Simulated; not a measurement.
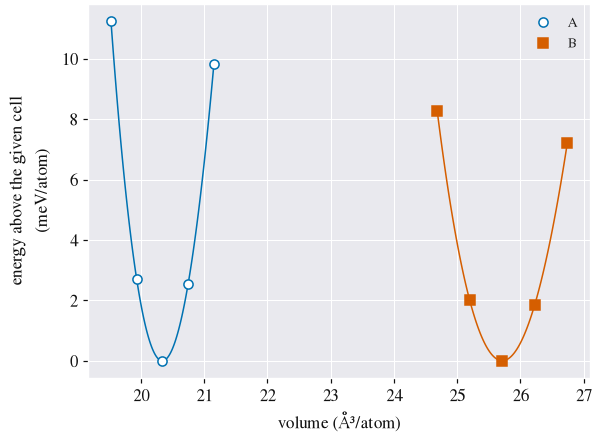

The figure compares two calculations of the energy against volume, each curve from its own zero. The first is for PbS, space group Fm-3m (No. 225) (cell built by us, not taken from a database).

The cell holds 2 atoms.

How it was computed, with an electronic-structure code: plane-wave density functional theory, PAW datasets, Gaussian smearing 0.05 eV: equation of state, the given cell scaled in volume with shape and atoms relaxed at each volume (as far as symmetry leaves them free); third-order Birch-Murnaghan fit. Level: PBEsol, no spin polarisation.

- PAW set: soft_2
- wave cutoff: 420 eV
- k mesh: 10×10×10
- symmetry use: detected

In the second, Pb is replaced by Y on all its sites, which gives YS in the same structure.

### Which of A and B is the second calculation, and what did the change do?

A. The equilibrium volume falls from 25.71 to 20.34 Å³/atom (−21 %) and the bulk modulus rises from 60.0 to 103.3 GPa (+72 %).

V0 and the bulk modulus come from third-order Birch–Murnaghan fits.

Cost: 10 of the runs behind this (PBEsol single point; inputs of 2 atoms) needed 1 to 3.3 s of wall time each (median 1.2 s), on 4 threads (processor not recorded). The program was a development build.
